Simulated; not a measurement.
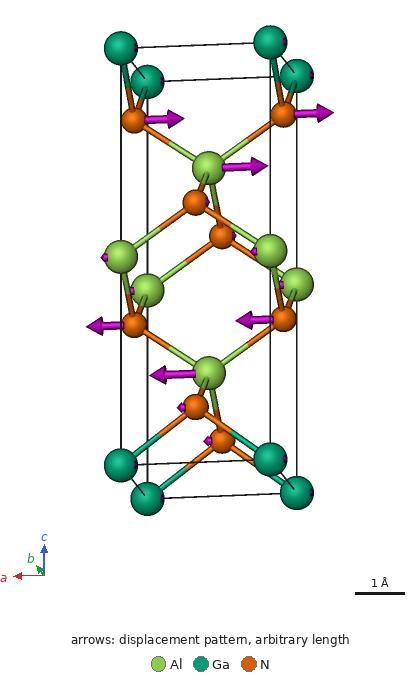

One vibrational mode of crystalline Al3GaN4 (a generated structure) at the zone centre. Displacements are drawn as purple arrows; their common scale and sign are arbitrary. Style: ball-and-stick. Shown: the cell of the calculation, from a free direction.

The calculation used DFT PBE, scalar-relativistic, plane waves, PAW. Settings: plane-wave cutoff 420 eV; k-point mesh 8 × 8 × 4; occupations fixed; no spin polarisation.

Frequencies are those without the non-analytic (LO–TO) term.

**Describe the mode and give its frequency.**

This is the E mode (doubly degenerate; one member of the set is drawn) at 7.05 THz, optical level 2 of 14, counted from below, infrared- and Raman-active by symmetry. All motion is along a; it mainly bends the Al–N, Ga–N bonds; the kinetic energy is shared as Al 72 %, N 27 %, Ga 1 %. Its infrared intensity is 0.005 (D/Å)²/amu for the set.

Time and hardware: the PBE phonon run behind this needed 1.9 min of wall time on 4 threads of AMD EPYC 9R45 (Zen 5), with a peak memory of 1.7 GiB. The host was shared, and the program was a development build.
